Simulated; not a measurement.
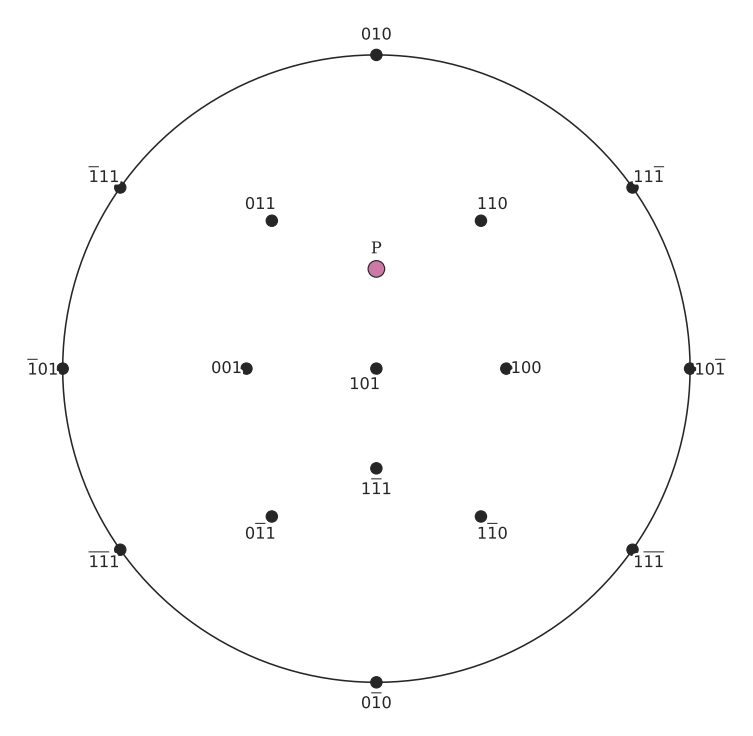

Crystal: NdSe, the end point of a relaxation at fixed volume with the program, DFT PBE, scalar-relativistic, plane waves, PAW; the starting structure was generated, so it need not be a known form of this composition. Stereographic projection of plane normals (upper hemisphere) centred on (1 0 1). Symmetry computed with spglib at a tolerance of 0.002 Å; standard conventional cell.

a = 3.722 Å, b = 3.722 Å, c = 3.722 Å, α = 90.00°, β = 90.00°, γ = 90.00°.

**Index the pole marked P.**

P is (1 1 1), 35.3° from the centre.

**What is the angle between the normals of (0 0 1) and (0 1 1), and what are their d_hkl = 1/|g|?**

45.0°; d = 3.722 Å and 2.632 Å.

Cost: the PBE fixed-volume relaxation behind this (4 atoms in its input) needed 2.1 min of wall time on 2 threads (processor not recorded). The program was a development build.
